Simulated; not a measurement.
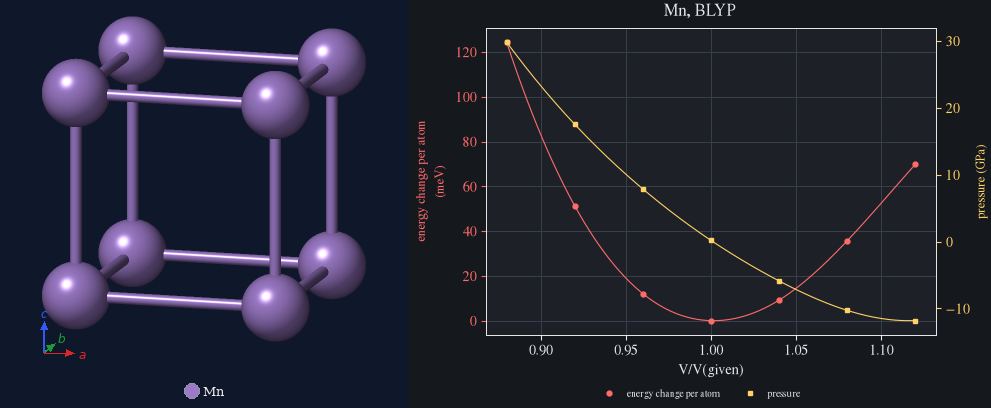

The picture above shows the energy change per atom and pressure against V/V(given) for Mn, space group Pm-3m (No. 221). The conventional cell is drawn beside the plot.

Cell as given: a = 2.319 Å, b = 2.319 Å, c = 2.319 Å, α = 90.00°, β = 90.00°, γ = 90.00°; 1 atom.

How it was computed, with an electronic-structure code: plane-wave DFT, scalar-relativistic PAW made under PBE with cores redone for the functional, no dispersion; the given relaxed cell is scaled uniformly, energy at zero smearing counts from the unscaled cell, pressure at the given Fermi-Dirac smearing is positive in compression. Level: BLYP, spin-polarised.

| setting | value |
| --- | --- |
| wave cutoff | 420 eV |
| smearing width | 0.05 eV |
| k mesh | 15×15×15 |

V(given) is 12.47 Å³/atom.

Where is the energy change per atom lowest, and are there other minima?

The lowest computed point is at V/V(given) 1.00 (0 meV), and no other minimum shows.

Read off the course of the pressure.

It falls from 29.82 GPa at V/V(given) 0.88 to −11.80 GPa at 1.12, and changes sign near 1.00.

What does the calculation give for the volume at zero pressure from a fit of the pressures?

12.5 Å³/atom.

Keep in mind: search for a lower magnetic state is off.

Run times: 7 timed runs behind this (BLYP equation of state) took 1.6 to 3.6 s of wall time each (median 2.1 s), on 2 threads (processor not recorded). The program was a development build.
